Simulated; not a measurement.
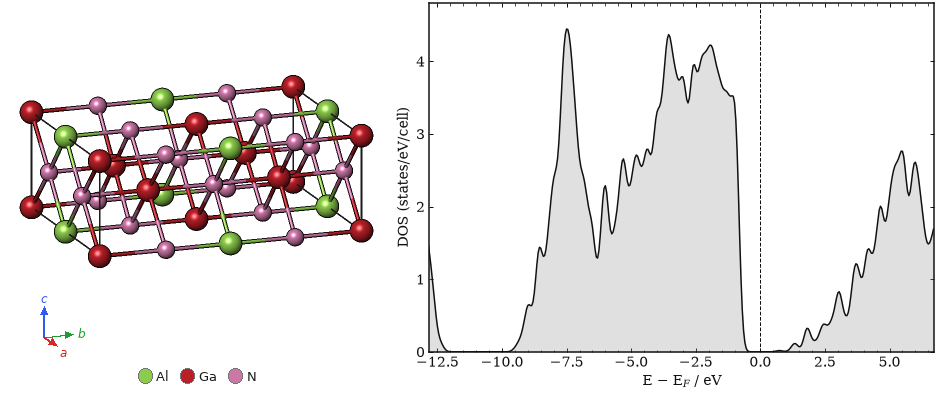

Density of states, beside the structure. Energies are counted from the Fermi level. The curve is built from the levels of the k mesh with Gaussians 0.3 eV wide, which also blur the band edges.

This input was run:

```
crystal:
  lattice:
    - [2.9471827219, -4.1684861889, 0.0]
    - [2.9471827219, 4.1684861889, 0.0]
    - [0.0, 0.0, 2.9467715745]
  atoms:
    - { symbol: Al, position: [0.5, 0.5, 0.0] }
    - { symbol: Ga, position: [0.0, 0.5, 0.5] }
    - { symbol: Ga, position: [0.5, 0.0, 0.5] }
    - { symbol: Ga, position: [0.0, 0.0, 0.0] }
    - { symbol: "N", position: [0.2534234198, 0.7465765802, 0.0] }
    - { symbol: "N", position: [0.7432188943, 0.7432188943, 0.5] }
    - { symbol: "N", position: [0.2567811057, 0.2567811057, 0.5] }
    - { symbol: "N", position: [0.7465765802, 0.2534234198, 0.0] }
kpoints:
  mp_grid: { grid: [6, 6, 10] }
  band_path:
    path:
      - [0.0, 0.0, 0.0]
      - [-0.5, 0.5, 0.0]
      - [-0.3749675915, 0.6250324085, 0.0]
      - [0.3749675915, 0.3749675915, 0.0]
      - [0.0, 0.0, 0.5]
      - [0.3749675915, 0.3749675915, 0.5]
      - [-0.3749675915, 0.6250324085, 0.5]
      - [-0.5, 0.5, 0.5]
      - [0.0, 0.5, 0.0]
    npoints: 1
hamiltonian:
  xc: r2scan
  dispersion: rvv10
scf:
  occupations: { method: fermi_dirac, width: 0.03 }
  n_extra_bands: 6
output:
  forces: true
  stress: true
  eigenvalues: true
  write_density: true
  write_potential: true
  elf: true
  volumetric_format: npy
```

Launched with:
```bash
dft run input.yaml --threads 4 --pin off --max-ram 4608MiB --backend cpu --events-out ev --progress --plain --runs-dir out
```

Question: Metal or insulator, going by the density of states?

Answer: There is a gap; over the k points computed it is 1.55 eV.

Question: How wide is the upper valence band?

Answer: The upper group of valence states starts about 8.7 eV under the valence-band top (which lies at −0.8 eV on this axis), with a gap beneath it; it holds about 24 electrons a cell.

The r2SCAN+rVV10 single point behind this (8 atoms in its input) took 15 s on 4 threads of Arm Neoverse V1, with a peak memory of 0.75 GiB. The host was shared, and the program was a development build.
